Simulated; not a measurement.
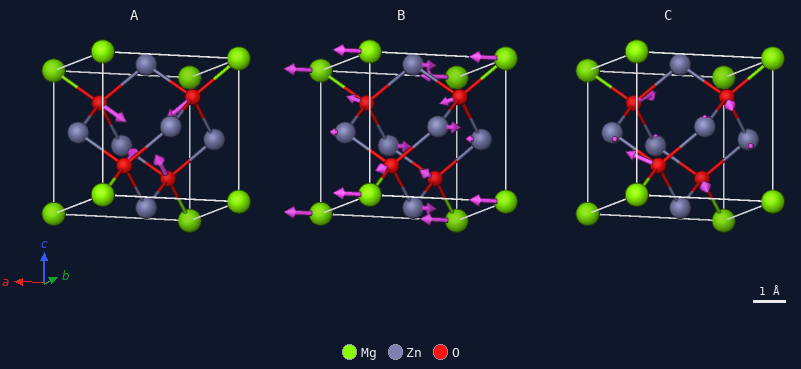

Three optical modes of a crystal of MgZn₃O₄ (a generated structure) at the zone centre, in no order (one member of each degenerate set). The pink arrows give the relative displacements of the atoms. A ball-and-stick model of the cell of the calculation, seen from a free direction.

These are results of an electronic-structure code, DFT PBE, scalar-relativistic, plane waves, PAW, not measurements. (plane-wave cutoff 420 eV; k-point mesh 6 × 6 × 6; occupations fixed; no spin polarisation)

Frequencies are those without the non-analytic (LO–TO) term.

**Order them from the lowest to the highest frequency (imaginary ones first).**

B (301 cm⁻¹), C (433 cm⁻¹), A (511 cm⁻¹). B, T₂: The kinetic energy is shared as Zn 51 %, Mg 29 %, O 20 %. C, T₁: The Mg atoms stay at rest; atoms of one kind move against one another, with no net shift of any sublattice; it stretches short O–Zn bonds (2.00 Å); the kinetic energy is shared as O 92 %, Zn 8 %. A, A₁: The Mg and Zn atoms stay at rest; atoms of one kind move against one another, with no net shift of their sublattice; it stretches short Mg–O bonds (1.98 Å).

Time and hardware: the PBE phonon run behind this took 9.6 min (wall time) on one thread of Intel Xeon 6975P-C (Granite Rapids), with a peak memory of 2 GiB. Command: `dft run input.yaml --threads 1 --pin off --max-ram 2560MiB --backend cpu --events-out ev --progress --plain --runs-dir out`. The host was shared, so the time is rough. The program was a development build.
